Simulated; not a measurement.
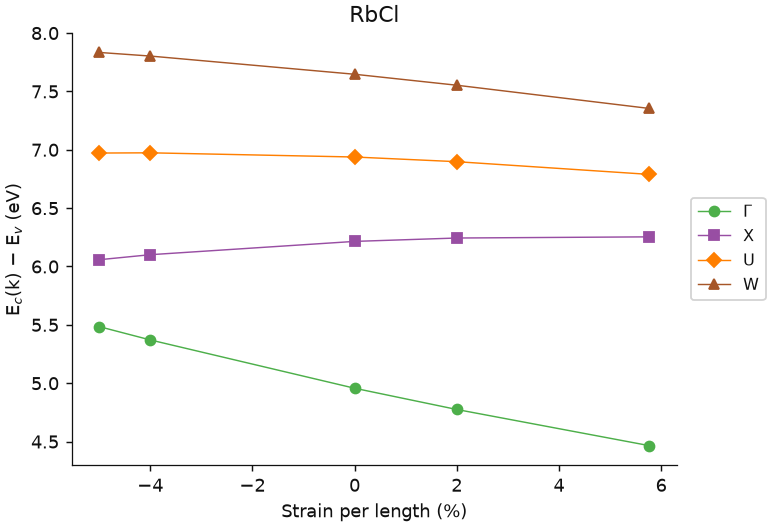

Lowest conduction level at each named k point, counted from the valence-band top at Γ. The names follow the standardised cell of this lattice; in reduced coordinates of the cell that was run, X is (0.5, 0, 0.5), U is (0.625, 0.25, 0.625) and W is (0.5, 0.25, 0.75).

System: rocksalt RbCl, space group Fm-3m, 2 atoms in the primitive cell, relaxed with r2SCAN; unstrained, cubic a = 6.612 Å. All lengths are scaled by the strain listed; symmetry fixes the atoms. Points keep the names and reduced coordinates of the unstrained primitive cell. Method: PBE, built-in PAW set, no spin polarisation, no spin-orbit coupling, 6×6×6 k mesh, 420 eV cutoff.

How does each level move from −5 % to +5.77 %?

Γ falls by 1.02 eV, X rises by 0.19 eV, U falls by 0.18 eV and W falls by 0.48 eV.

Which of these conduction levels is lowest, and does that change?

The lowest is the one at Γ, over the whole range, so among these points the gap stays direct.

How fast do the levels move with strain?

Straight lines through the points have slopes of −95 at Γ, +19 at X, −16 at U and −44 at W (meV for each 1 % of strain). The points bend away from straight lines by up to 0.04 eV, so these are means over the range.

The values:
```csv
strain,Γ (eV),X (eV),U (eV),W (eV)
−5 %,5.49,6.06,6.97,7.83
−4 %,5.37,6.10,6.97,7.80
0 %,4.96,6.21,6.94,7.65
+2 %,4.77,6.24,6.90,7.55
+5.77 %,4.46,6.25,6.79,7.35
```

LDA, GGA and most meta-GGA functionals understate gaps.

Timing: 5 timed runs behind this (PBE single point; inputs of 2 atoms) took 0.51 to 1.1 s of wall time each (median 0.55 s), on 4 threads of Arm Neoverse V1 (where recorded). Launch command of the longest: `dft run input.yaml --threads 4 --pin off --max-ram 4608MiB --backend cpu --events-out ev --progress --plain --runs-dir out`. Some hosts were shared, and the program was a development build.
